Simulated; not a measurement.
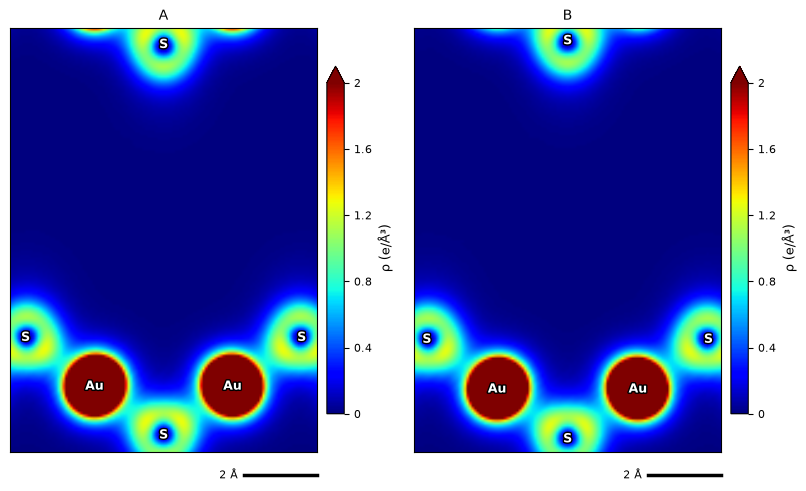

Au₂S. The valence pseudo-density of two cells that differ in size, on the (11̄0) plane of each (indices in the axes of the calculation cell), at one length scale and on one colour scale; one has 49.8 and the other 52.8 Å³ an atom.

Level of theory: DFT PBE, scalar-relativistic, plane waves, PAW.

Core electrons are frozen (PAW), and the valence fields are smoothed inside the atomic spheres.

The larger cell:

```cif
data_structure
_symmetry_space_group_name_H-M 'P 1'
_symmetry_Int_Tables_number 1
_cell_length_a 7.6528
_cell_length_b 7.6528
_cell_length_c 7.6528
_cell_angle_alpha 60.000
_cell_angle_beta 60.000
_cell_angle_gamma 60.000
_cell_volume 316.92
loop_
_atom_site_label
_atom_site_type_symbol
_atom_site_fract_x
_atom_site_fract_y
_atom_site_fract_z
_atom_site_occupancy
S1 S 0.50000 0.50000 0.50000 1
S2 S 0.75000 0.75000 0.75000 1
Au1 Au 0.62500 0.62500 0.62500 1
Au2 Au 0.62500 0.62500 0.12500 1
Au3 Au 0.62500 0.12500 0.62500 1
Au4 Au 0.12500 0.62500 0.62500 1
```

The smaller cell: a = 7.506 Å, b = 7.506 Å, c = 7.506 Å, α = 60.00°, β = 60.00°, γ = 60.00°.

> Which is the denser cell? Describe the effect of the change.

Panel A is the smaller cell, by 6 % in volume. From the larger cell to the smaller, the shortest Au–S contact goes from 2.34 to 2.30 Å, and the density at its midpoint from 0.7 to 0.75 e/Å³; the pressure goes from −1.6 to 0.0 GPa; the Kohn–Sham gap goes from 2.6 eV to 2.9 eV.

Of two timed runs behind this (PBE single point; inputs of 6 atoms), the shorter took 15 s of wall time and the longer 2.1 min, on one thread of Intel Xeon at 2.7 GHz. Launch command: `dft run input.yaml --threads 1 --pin off --max-ram 2560MiB --backend cpu --events-out ev --progress --plain --runs-dir out`. The hosts were shared, and the program was a development build.
